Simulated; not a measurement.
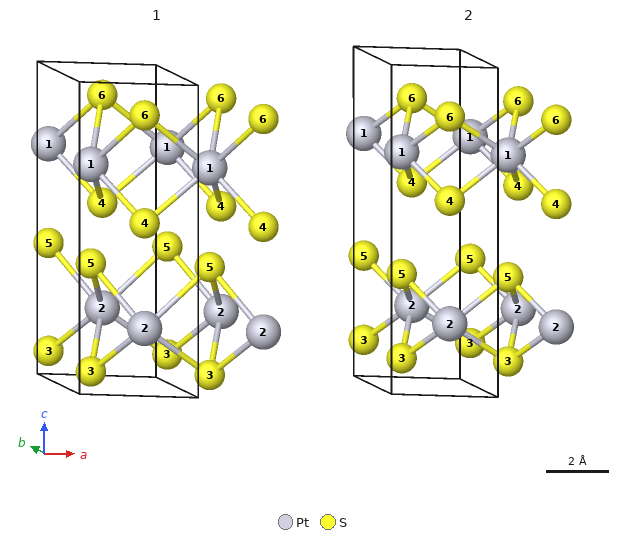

Two geometries of solid PtS₂ (a generated structure, set up in P6_3mc) (coarse preliminary run), drawn at one scale. One is the start of a relaxation, the other its converged end. A ball-and-stick model of the cell of the calculation, repeated 2 × 2 × 1 with one cell outlined, seen slightly off an axis.

These are results of DFT PBE, scalar-relativistic, plane waves, PAW, not measurements. Settings: plane-wave cutoff 420 eV; k-point mesh 6 × 6 × 2; occupations gaussian; smearing width 0.1 eV; no spin polarisation; cell and atoms relaxed; force threshold 0.04 eV/Å; at most 70 steps.

Which geometry has the lower energy?

Structure 2 is the relaxed one. The largest moves relative to the cell, 0.52 Å, are those of S5 and S6. S6 goes along −c. Largest moves by element: S 0.52 Å, Pt 0.06 Å. The drawn cell changes as follows: a = b 3.911 → 3.503 Å (−10.4 %), c 10.308 → 10.873 Å (+5.5 %); the volume changes by −15.4 %. Among the contacts that change: S3–S5 3.562 → 2.779 Å, S3–S6 2.763 → 3.339 Å, Pt1–S6 2.938 → 2.462 Å, Pt1–S4 2.816 → 2.446 Å. Bond angles that change, for instance: S3–Pt2–S5 76.5° → 69.0°, S5–Pt2–S5 83.5° → 90.7°, Pt2–S5–Pt2 83.5° → 90.7°. The space group, which depends on the tolerance, stays P6_3mc (No. 186). The energy falls by 776 meV per atom in 6 accepted moves (7 points after the start). The largest force component goes from 2 to 0.038 eV/Å. The pressure goes from −15.74 to 0.19 GPa. The SCF was repeated once at an unchanged geometry on a basis and grid sized afresh for the cell, which shifted the energy by 0.3 meV per atom at most.

Limits of the set-up: without a dispersion correction the spacing of layers or molecules that only dispersion holds together is unreliable.

The PBE cell relaxation behind this (6 atoms in its input) needed 44 s (wall time) on one thread of Arm Neoverse V2, with a peak memory of 0.36 GiB. Command: `dft run input.yaml --threads 1 --pin off --max-ram 2560MiB --backend cpu --events-out ev --progress --plain --runs-dir out`. The host was shared, so the time is rough. The program was a development build.
